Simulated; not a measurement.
**Cd2TeSe: single-point calculation**

System: Cd2TeSe (4 atoms in the cell).
Method: DFT, PBEsol, uspp.

The structure was built on a prototype by a generator; it need not be a known phase. The geometry comes from this level: r2SCAN.

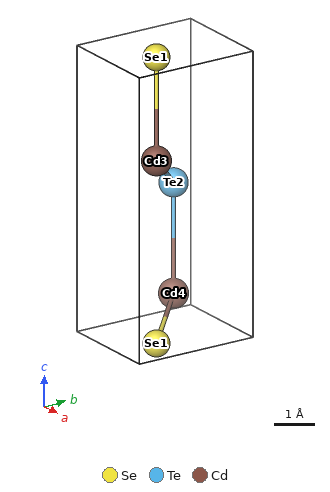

The structure as given in the input (ball-and-stick view of the cell of the calculation, seen slightly off an axis; atoms are numbered from 1 in the order of the input). Near neighbours in the crystal (not all of them lie inside the picture): Se has 4 Cd at 2.66 to 2.71 Å; Te has 4 Cd at 2.80 to 2.84 Å; Cd has 1 Se at 2.66 Å and 3 Te at 2.80 Å; Cd has 3 Se at 2.71 Å and 1 Te at 2.84 Å.

Input file
```yaml
crystal:
  lattice:
    - [4.4889654527, 0.0, 0.0]
    - [-2.2444827263, 3.8875581187, 0.0]
    - [0.0, 0.0, 7.3410887503]
  atoms:
    - { symbol: Se, position: [0.6666666667, 0.3333333333, 0.0029840392] }
    - { symbol: Te, position: [0.3333333333, 0.6666666667, 0.4967301351] }
    - { symbol: Cd, position: [0.6666666667, 0.3333333333, 0.6409874056] }
    - { symbol: Cd, position: [0.3333333333, 0.6666666667, 0.1092984201] }
kpoints:
  mp_grid: { grid: [6, 6, 2] }
hamiltonian:
  xc: pbesol
  pseudopotentials: { kind: uspp }
scf:
  occupations: { method: fixed }
  n_extra_bands: 5
output:
  forces: true
  stress: true
  eigenvalues: true
```

Hardware: 4 threads of Arm Neoverse V2, 112 GiB of memory available, shared host.

Command:
```bash
dft run input.yaml --threads 4 --pin off --max-ram 3686MiB --backend cpu --events-out ev --progress --plain --runs-dir out
```

The program's output
```
Error: YAML parse error: error: line 15 column 29: unknown variant `uspp`, expected one of nc, nc_fr, paw, paw_fr, all_electron
  --> <input>:15:29
   |
13 | hamiltonian:
14 |   xc: pbesol
15 |   pseudopotentials: { kind: uspp }
   |                             ^ unknown variant `uspp`, expected one of nc, nc_fr, paw, paw_fr, all_electron
16 | scf:
17 |   occupations: { method: fixed }
   |
```

What the run reported

```json
{"quantity": "outcome", "value": "refused by the program"}
{"quantity": "space group (tolerance 0.01 Å)", "value": "P3m1 (156)"}
```

Diagnosis

Some settings of this run were drawn to be unusual or wrong. The program refused the input: “YAML parse error: error: line 15 column 29: unknown variant `uspp`, expected one of nc, nc_fr, paw, paw_fr, all_electron --> <input>:15:29 | 13 | hamiltonian: 14 | xc: pbesol 15 | pseudopotentials: { kind: uspp } | ^ unknown variant `uspp`, expected one of nc, nc_fr, paw, paw_fr, all_electron 16 | scf: 17 | …”

Cost: the run behind this (4 atoms in its input) lasted 0.01 s of wall time on 4 threads of Arm Neoverse V2. The machine was shared, so the time is rough. The program was a development build.
